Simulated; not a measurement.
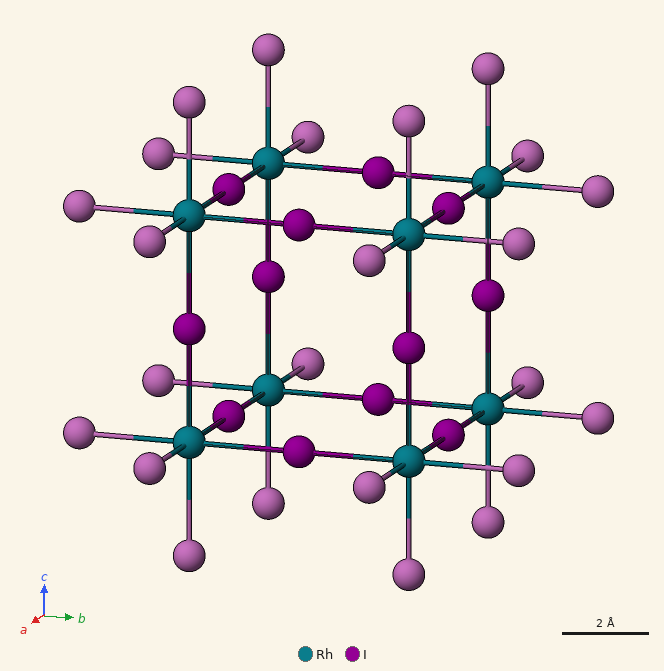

The figure gives a ball-and-stick picture of the atoms, viewed slightly off an axis. Thin lines show the conventional unit cell, with boundary atoms drawn in all their periodic places. Bonded neighbours in the next cells are drawn too, in fainter colours.

RhI3, ReO₃ type, space group Pm-3m (No. 221), a = 5.453 Å, b = 5.453 Å, c = 5.453 Å, α = 90.00°, β = 90.00°, γ = 90.00°. Starting structure: a structure type filled with these elements by a generator (whether the compound takes this form wasn't checked). Earlier steps of the study, as a rule a relaxation of our own, may have changed the cell and positions, so they can lie some per cent off the listed ones. A calculation with the program used it as input.

This one geometry was computed with an electronic-structure code (DFT, plane waves, PAW) at five levels of theory: PBEsol, PBE, LDA, PBE with spin-orbit coupling and r2SCAN.

Question: Which level gives the highest pressure at this volume, and what does that say about its equilibrium volume?

Answer: Highest: PBE (0.0 GPa) and PBE with spin-orbit coupling (0.3 GPa), which points to the largest equilibrium volume. Lowest, with the smallest volume: LDA (-3.2 GPa). Levels within 0.5 GPa of each other can't be told apart.

Question: How does the band gap change with the level of theory?

Answer: All levels give a metal.

Question: Collect the results in a table.

Answer:
| level | cutoff (eV) | k-mesh of the run's cell | gap (eV) | pressure (GPa) |
| --- | --- | --- | --- | --- |
| PBEsol | 420 | 6×6×6 | metal | -2.0 |
| PBE | 420 | 6×6×6 | metal | 0.0 |
| LDA | 420 | 6×6×6 | metal | -3.2 |
| PBE with spin-orbit coupling | 420 | 6×6×6 | metal | 0.3 |
| r2SCAN | 500 | 6×6×6 | metal | -0.5 |

Gaps are taken on the k-mesh or band path of each run.

Wall times with 4 atoms in the input: LDA single point, 4.3 s; PBEsol single point, 4.5 s; r2SCAN single point, 12 s; PBE single point, 25 s; PBE single point with spin-orbit coupling, 41 s. They ran on 2 threads of Arm Neoverse V2. Launch command: `dft run input.yaml --threads 2 --pin off --max-ram 2662MiB --backend cpu --events-out ev --progress --plain --runs-dir out`. The times give a sense of scale, and aren't a controlled comparison. The hosts were shared, so the times are rough. The program was a development build.
